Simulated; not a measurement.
System: CsCl-type MgO, space group Pm-3m, 2 atoms in the cell; at the first point, cubic a = 2.660 Å, relaxed at zero pressure beforehand. The cell is squeezed uniformly and kept in this structure, whether or not it stays the stable one. PBE, all-electron LAPW, no spin polarisation, no spin-orbit coupling, 15×15×15 k mesh.

How will the gap change from 0 GPa to 281 GPa?

The gap grows from 2.28 eV at 0 GPa to 7.26 eV at 281 GPa.

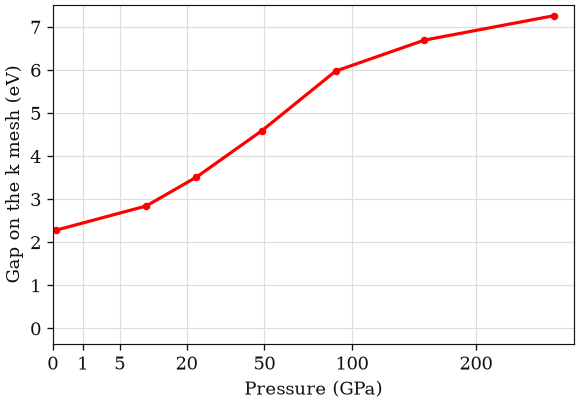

Smallest gap on the k mesh (the pressure axis goes as the square root).

| pressure | gap (eV) | V/V0 |
| --- | --- | --- |
| 0 GPa | 2.28 | 1.00 |
| 10 GPa | 2.84 | 0.94 |
| 23 GPa | 3.51 | 0.88 |
| 49 GPa | 4.59 | 0.80 |
| 89 GPa | 5.97 | 0.72 |
| 154 GPa | 6.69 | 0.64 |
| 281 GPa | 7.26 | 0.55 |

LDA, GGA and most meta-GGA functionals understate gaps. The usual form of MgO is rocksalt. A mesh with an odd division misses points of the zone boundary, where band edges can lie.

Run times: 7 timed runs behind this (inputs of 2 atoms) took 9.9 to 12 s of wall time each (median 11 s), on one thread of Arm Neoverse V2. The hosts were shared with other jobs. The program was a development build.
